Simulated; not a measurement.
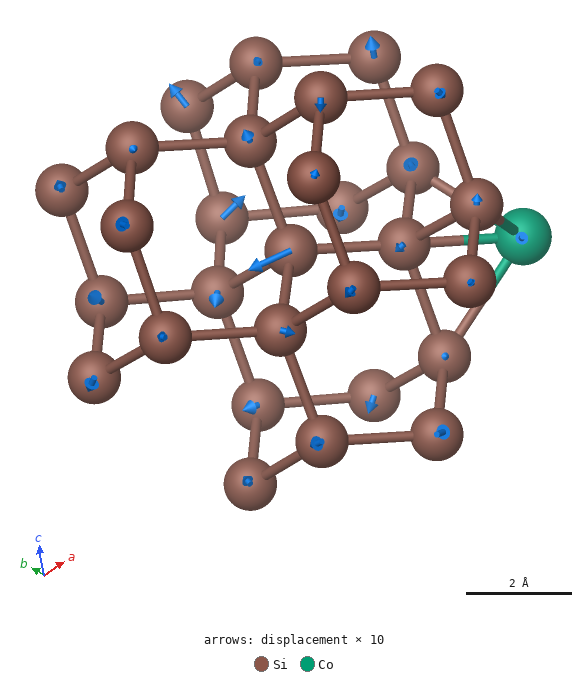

A relaxation of a defect cell of composition Si128Co (cell charge +2). The starting structure is drawn; blue arrows show the displacements, magnified 10 times.

Style: ball-and-stick. Shown: the atoms within 5.0 Å of the atom that moves most (axes of the cell of the calculation), slightly off an axis.

The calculation used DFT, PBEsol, PAW, plane waves. (plane-wave cutoff 420 eV; k-point mesh 1 × 1 × 1; mesh shifted by (0.25, 0.25, 0.25); collinear spin; atoms relaxed in a fixed cell; force threshold 0.03 eV/Å; at most 80 steps)

**Which element moves most?**

Silicon: up to 0.092 Å, against 0.031 Å for cobalt.

**What did the optimiser do to the structure, and how much energy did it gain?**

The largest move is that of a Si atom, 0.092 Å along [−2 1 0]. By element the largest moves are Si 0.092 Å, Co 0.031 Å. The cell stays as it was. Among the contacts that change: Si–Si 2.271 → 2.350 Å, Si–Si 2.411 → 2.351 Å, Si–Si 2.305 → 2.356 Å, Si–Si 2.390 → 2.350 Å. Bond angles that change, for instance: Si–Si–Si 111.0° → 108.1°, Si–Si–Si 108.2° → 110.6°, Si–Si–Si 107.4° → 109.6°. The energy falls by 1.219 eV per cell of the calculation in 3 geometry steps. The largest force component goes from 1.1 to 0.015 eV/Å. The run took 8.6 s on 1 × NVIDIA GB200 with 8 threads of Arm Neoverse-V2, peak memory 2.5 GiB.

Limits of the set-up: the cell is charged, on a uniform background, and energies carry no finite-size correction.
